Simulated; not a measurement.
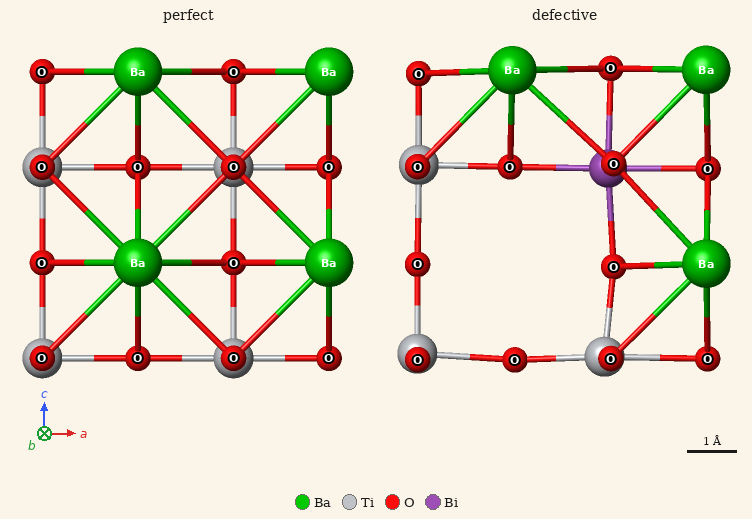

Left: perfect BaTiO$_{3}$. Right: the same region with a pair of point defects, after relaxing the atoms in a supercell of 40 sites. Style: ball-and-stick. Shown: the atoms within 5.0 Å of one point, in a slice 4.2 Å thick across the line of sight, along the b axis.

The calculation used DFT, PBEsol, PAW, plane waves. (plane-wave cutoff 420 eV; k-point mesh 1 × 1 × 1; mesh shifted by (0.25, 0.25, 0.25); no spin polarisation) Fermi-Dirac smearing of 0.01 eV. A uniform background neutralises the charged cell. The axes drawn are those of the host's conventional cell.

What kind of defect was made?

A titanium atom is replaced by bismuth and a barium atom is taken out (a vacancy), the two sites 3.4 Å apart.

The charge state of the cell is +1.

What does the relaxation do around it?

In the host the Ti atom has 6 O at 1.99 Å; the Bi atom ends with 6 O at 2.04 to 2.08 Å. Around the empty Ba site the host had 12 O at 2.81 Å; after relaxation the nearest atoms are 12 O at 2.82 to 2.92 Å, 3 Ti at 3.30 Å. Of the host's atoms, a titanium atom moves furthest from its site, by 0.16 Å. The Bi atom itself moves 0.05 Å from where it was put.

Limits of the set-up: the periodic images lie only 7.9 Å apart, so the values are limited by the cell's size; the cell is charged, on a uniform background, and energies carry no finite-size correction.

Run time: the PBEsol relaxation behind this (39 atoms in its input) took 75 s on 8 threads of Arm Neoverse V1. Command: `dft run in.yaml --threads 8 --pin off --max-ram 13300MiB --runs-dir r --events-out ev --progress --plain`. The machine was shared, and the program was a development build.
